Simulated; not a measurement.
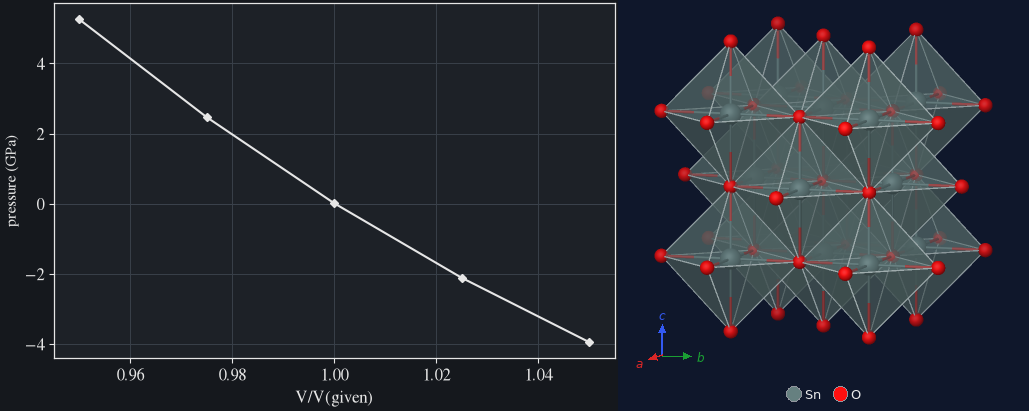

The plot gives the computed pressure against V/V(given) for SnO, space group Fm-3m (No. 225) (cell built by us, not taken from a database). The conventional cell is drawn beside the plot.

Cell as given: a = 3.619 Å, b = 3.619 Å, c = 3.619 Å, α = 60.00°, β = 60.00°, γ = 60.00°; 2 atoms.

Calculation: periodic Kohn-Sham DFT of a crystal at fixed atoms, scaled to the stated factor times the given cell; pressure positive in compression. Level: PBE.

- method: frozen-core PAW
- relativity: scalar
- k mesh: 14×14×14
- occupations: Fermi–Dirac
- smearing width: 0.03 eV
- wave cutoff: 420 eV
- PAW set: soft_2

V(given) is 16.76 Å³/atom.

The numbers behind the figure:

```tsv
V/V(given)	pressure (GPa)
0.950	5.258
0.975	2.469
1.000	0.015
1.025	-2.110
1.050	-3.944
```

Note: small gap, it may come from the mesh.

Time and hardware: 5 timed runs behind this (inputs of 2 atoms) took 3.7 to 13 s of wall time each (median 3.9 s), on one thread (processor not recorded). The program was a development build.
